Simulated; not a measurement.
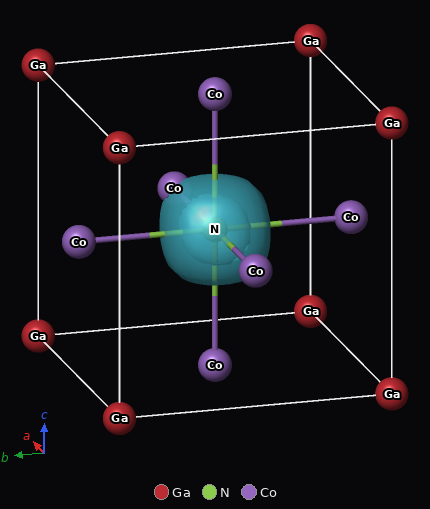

Figure. GaCo3N. Isosurface of the ELF at 0.7 (cyan), seen at an oblique angle. Core shells and regions of very low density are left out. Sticks mark near contacts.

Space group Pm-3m (the run itself found P4/mmm); started from the antiperovskite prototype, which need not be the ambient phase; the SCF solution may not be the lowest one; spin-polarised.

The calculation used an electronic-structure code, DFT PBE, scalar-relativistic, plane waves, PAW.

In a PAW calculation such maps are meaningful between the atoms, not at the nuclei.

Describe the localisation domains.

The ELF exceeds this value in one region wrapped around N (its valence shell), counted in one cell of 5 atoms. Any copies at cell faces, edges or corners count once. Along the contacts the grid gives the following. Co–N (1.87 Å): the ELF peaks at about 0.80 in the valence shell of N, 0.6 Å from its nucleus, and is about 0.25 at the midpoint. Ga–Co (2.65 Å): the ELF is about 0.30 at the midpoint.

Which magnetic arrangement did the calculation end in?

Ferrimagnetic (opposed moments on unlike sites) in this solution; site moments Co: +0.5 μB (×2) and −0.6 μB in one cell of 5 atoms.

Cost: the PBE single point behind this (5 atoms in its input) needed 3.9 min of wall time on one thread of Intel Xeon at 2.5 GHz (Skylake/Cascade Lake), with a peak memory of 0.68 GiB. Command: `dft run input.yaml --threads 1 --pin off --max-ram 2560MiB --backend cpu --events-out ev --progress --plain --runs-dir out`. The host was shared with other jobs. The program was a development build.
